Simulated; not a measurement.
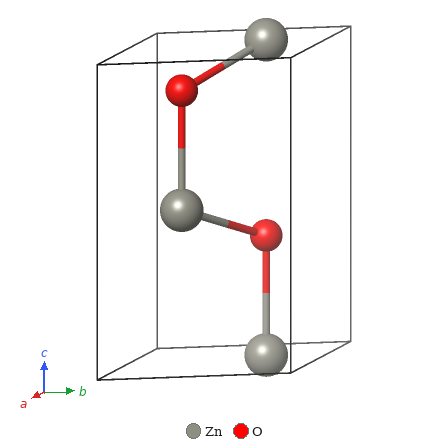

System: ZnO, space group P6_3mc (No. 186) (cell built by us, not taken from a database). The picture shows the conventional cell.

Input of the run:
```
crystal:
  lattice:
    - [3.2306942438, 1.0e-10, 0.0]
    - [-1.6153471219, 2.7978632869, 0.0]
    - [0.0, 0.0, 5.2125960143]
  atoms:
    - { symbol: Zn, position: [0.3333333333, 0.6666666667, -0.0021048158] }
    - { symbol: Zn, position: [0.6666666667, 0.3333333333, 0.4978951842] }
    - { symbol: O, position: [0.3333333333, 0.6666666667, 0.3771048158] }
    - { symbol: O, position: [0.6666666667, 0.3333333333, 0.8771048158] }
kpoints:
  mp_grid: { grid: [9, 9, 4] }
hamiltonian:
  xc: pbesol
scf:
  occupations: { method: fixed }
phonons:
  method: dfpt
  dielectric: true
  qpoints: [[0, 0, 0]]
  rigid_motions: translations
```

Run as:
```bash
dft run input.yaml --threads 4 --pin off --max-ram 7372MiB --backend cpu --events-out ev --progress --plain --runs-dir out
```

Calculation: perturbation theory at the zone centre of a relaxed insulator, optical modes (intensities summed over a level), dielectric tensors and Born charges, a negative frequency is imaginary, spin-unpolarised plane waves. Level: PBEsol.

- periodic directions: 3
- potentials: PAW
- wave cutoff: 420 eV
- k mesh: 9×9×4

Describe the result: the infrared spectrum of the zone-centre phonons.

The strongest infrared line is at 388.3 cm⁻¹, followed by 367.1 (53 % of it).

```
frequency (cm⁻¹)  degeneracy  infrared ((debye/Å)²/amu)
            88.7           2                          0
           251.1           1                          0
           367.1           1                       16.9
           388.3           2                         32
           420.0           2                          0
           529.3           1                          0
```

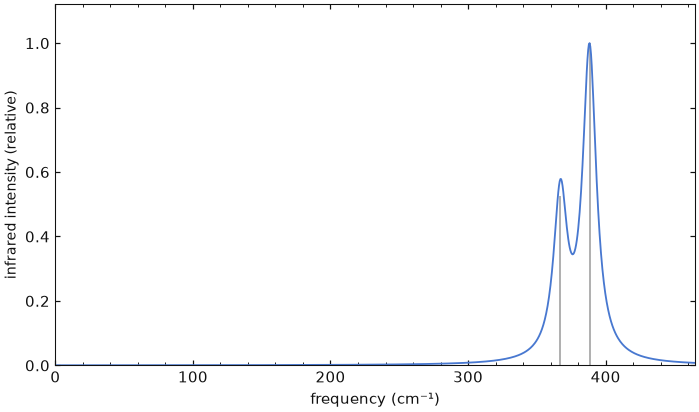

Lines are broadened by Lorentzians of 12 cm⁻¹ full width; the spectrum is scaled to its strongest line. These are zero-field (TO) frequencies; inactive modes don't show.

Caveats: response not fully shown to be converged on the k mesh.

The PBEsol phonon run behind this took 46 s of wall time on 4 threads of Arm Neoverse V1, with a peak memory of 0.88 GiB. The host was shared, and the program was a development build.
